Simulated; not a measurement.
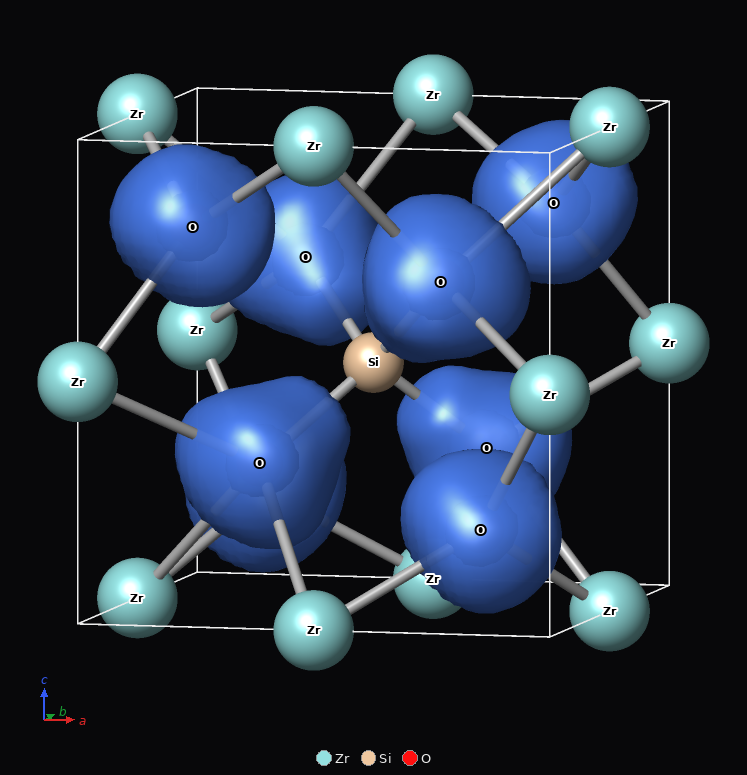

Figure 1: Zr3SiO8. Isosurface of the ELF at 0.7 (blue), seen slightly off an axis. Core shells and regions of very low density are left out. Sticks mark near contacts.

Space group P-43m; a structure generated by program, which may or may not match a known phase.

Computed with DFT PBE, scalar-relativistic, plane waves, PAW.

The calculation's input:

```
crystal:
  lattice:
    - [5.0589370722, 0.0, 0.0]
    - [0.0, 5.0589370722, 0.0]
    - [0.0, 0.0, 5.0589370722]
  atoms:
    - { symbol: Zr, position: [0.5, 0.0, 0.0] }
    - { symbol: Zr, position: [0.0, 0.5, 0.0] }
    - { symbol: Zr, position: [0.0, 0.0, 0.5] }
    - { symbol: Si, position: [0.5, 0.5, 0.5] }
    - { symbol: O, position: [0.8048808206, 0.1951191794, 0.1951191794] }
    - { symbol: O, position: [0.1951191794, 0.8048808206, 0.1951191794] }
    - { symbol: O, position: [0.6924704866, 0.3075295134, 0.6924704866] }
    - { symbol: O, position: [0.3075295134, 0.6924704866, 0.6924704866] }
    - { symbol: O, position: [0.6924704866, 0.6924704866, 0.3075295134] }
    - { symbol: O, position: [0.3075295134, 0.3075295134, 0.3075295134] }
    - { symbol: O, position: [0.8048808206, 0.8048808206, 0.8048808206] }
    - { symbol: O, position: [0.1951191794, 0.1951191794, 0.8048808206] }
basis:
  ecutwfc: 420
kpoints:
  mp_grid: { grid: [6, 6, 6] }
hamiltonian:
  xc: pbe
scf:
  occupations: { method: fixed }
output:
  forces: true
  stress: true
  eigenvalues: true
  write_density: true
  write_potential: true
  elf: true
  volumetric_format: npy
relax:
  adjacent_minimum: "off"
  f_tol: 0.001
  max_steps: 60
  cell: { stress_tol: 0.01 }
```

Launched as:

```sh
dft run input.yaml --threads 1 --pin off --max-ram 2560MiB --backend cpu --events-out ev --progress --plain --runs-dir out
```

Below, planes, directions and counts refer to the conventional cell (a = 5.06 Å, b = 5.06 Å, c = 5.06 Å, α = 90.00°, β = 90.00°, γ = 90.00°).

The fields are those of the run's last geometry, not of the input's.

### Identify the bonds, lone pairs and shells in this picture.

At this value the surface marks out four regions on O in which the atom's valence shell and bonds are merged and four regions wrapped around O (the valence shell of each), counted in one cell of 12 atoms. Any copies at cell faces, edges or corners count once.

Values along some short contacts:
Si–O (1.69 Å): the ELF peaks at about 0.85 between the atoms (a shared but strongly polarised pair). Zr–O (2.08 Å): the ELF peaks at about 0.80 in the valence shell of O, 0.6 Å from its nucleus, and drops to about 0.25 between the two atoms; no shared electron pair shows on this line.

Run time: the PBE cell relaxation behind this (12 atoms in its input) took 41 s on one thread of Intel Xeon Platinum 8488C (Sapphire Rapids), with a peak memory of 0.48 GiB. The host was shared, and the program was a development build.
